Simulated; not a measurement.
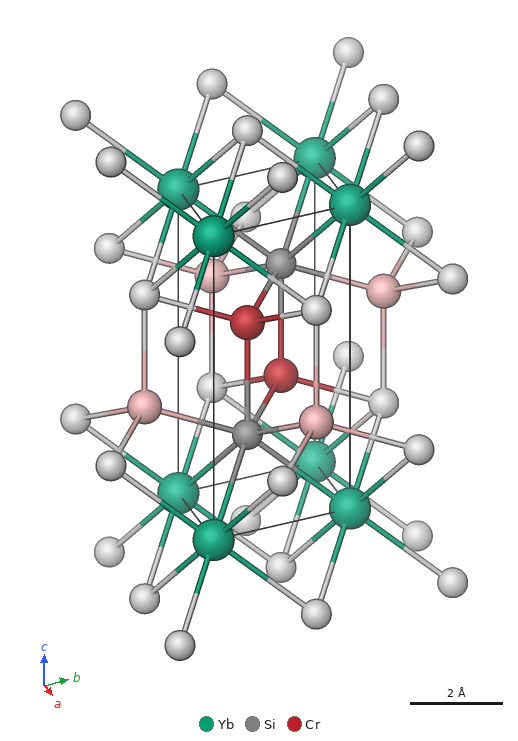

The figure gives a ball-and-stick picture of the atoms, viewed slightly off an axis. The conventional unit cell is outlined; an atom on or near a face, edge or corner is repeated at each equivalent position. The first bonded neighbours in the surrounding cells are also shown, in fainter colours. Cell: a = 3.94 Å, b = 3.94 Å, c = 6.84 Å, α = 90.00°, β = 90.00°, γ = 120.00°.

Origin: a generated cell, made by putting these elements into a known structure type (the compound may or may not exist in this form); unrelaxed. It went into a calculation with the program.

**Summary of the structure:**

The structure is one of YbCr$_{2}$Si$_{2}$. It is primitive hexagonal, space group P-3m1 (No. 164). Type of structure: CaAl₂Si₂ type. The cell has 5 atoms, namely 1 Yb, 2 Cr, 2 Si. Around each Yb lie six Si in an octahedral arrangement at about 2.9 Å. Si is surrounded by four Cr and three Yb (about 2.4 to 2.5 Å to Cr, 2.9 Å to Yb). Cr is linked to four Si in a tetrahedral arrangement at about 2.4 to 2.5 Å. Not all metal-metal contacts are counted. The bonds build a three-dimensional framework.

Electronic-structure method: unnamed code, DFT, PAW plane waves, PBE. Parameters: a basis cut at 420 eV, k-points about 0.37 Å⁻¹ apart, Fermi-Dirac smearing of 0.1 eV, spinor wavefunctions.

**Which atoms carry magnetic moments in this run, and how do they order?**

The state reached is antiferromagnetic. Sizes: Cr 2.1 μB; net moment 0.0 μB in the run's cell of 5 atoms.

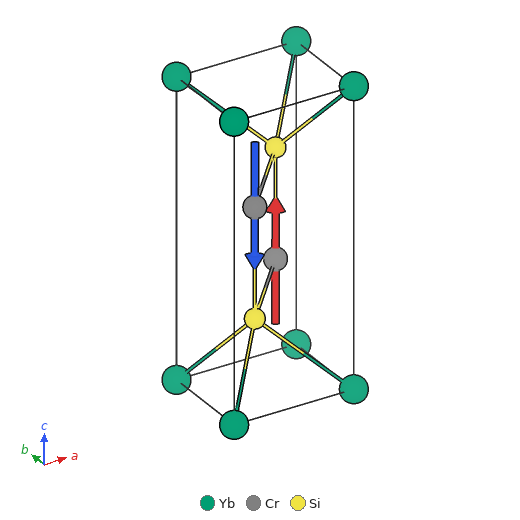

Site moments above 0.25 μB as arrows, small induced ones on non-metal atoms left out (red along the largest or up, blue against, purple across). The run's cell of 5 atoms is drawn, so axes and origin can differ from the first picture.

**Metal or not?**

A metal: bands cross the Fermi level.

**What are the atomic charges by Bader's partition?**

Yb +1.35 e; Cr +0.46 e; Si -1.14 e.

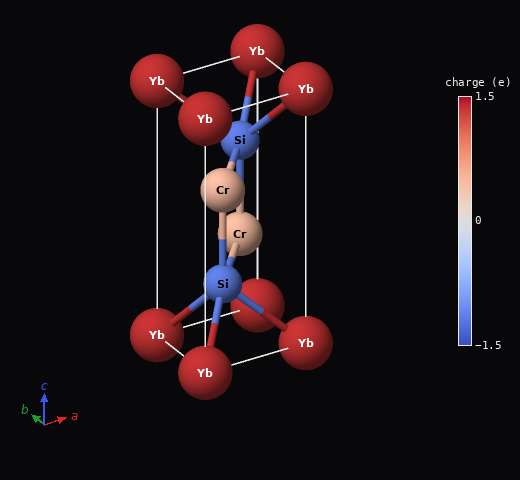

The atoms coloured by those charges. The run's cell of 5 atoms is drawn, so axes and origin can differ from the first picture.

**Can this geometry be taken as optimised?**

No. The largest force is 0.82 eV/Å, on Cr. The pressure is 0.6 GPa, so the cell would expand.

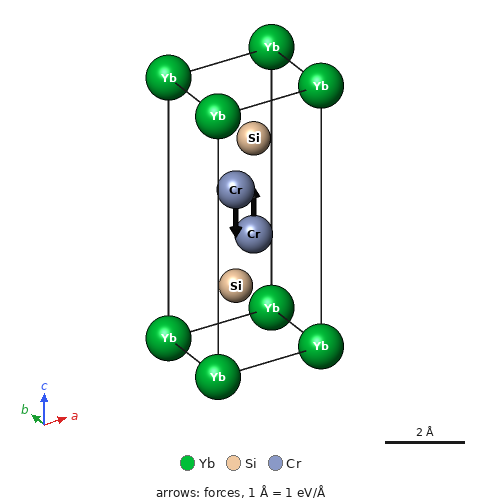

The forces as arrows. The run's cell of 5 atoms is drawn, so axes and origin can differ from the first picture.

Time and hardware: the run behind this (5 atoms in its input) took 91 s of wall time on 2 threads (processor not recorded). The program was a development build.
